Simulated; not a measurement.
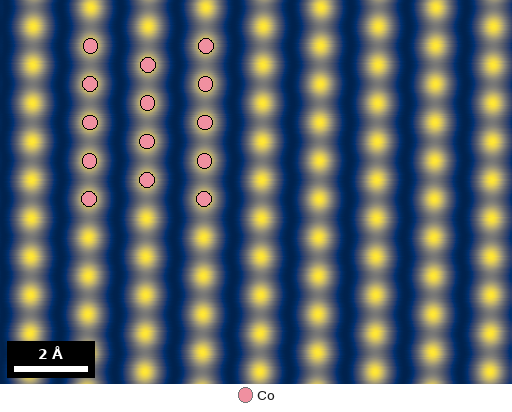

Integrated-DPC-like image of Co (Pm-3m, No. 221) along [221]. Simulated as the projected potential of neutral atoms (B = 0.5 Å²) blurred by a 0.56 Å probe, the thin-sample limit of integrated differential phase contrast. A slight drift was added. Atomic positions: the geometry given to an electronic-structure calculation, possibly off equilibrium; the starting structure was generated, so it need not be a known form of this composition.

Coloured dots in one corner mark the columns of the model.

Q: What can be read from this image?

A: The columns repeat on a centred rectangular net of 1.05 × 3.15 Å (plane group c2mm). All columns are alike (Co). The shortest distance between visible columns is 1.05 Å in projection. Along the beam the structure repeats every 6.67 Å (by the cell; the image doesn't show it).

Time and hardware: the run behind this took 2.1 s of wall time on 2 threads of Arm Neoverse V1. The host was shared, and the program was a development build.
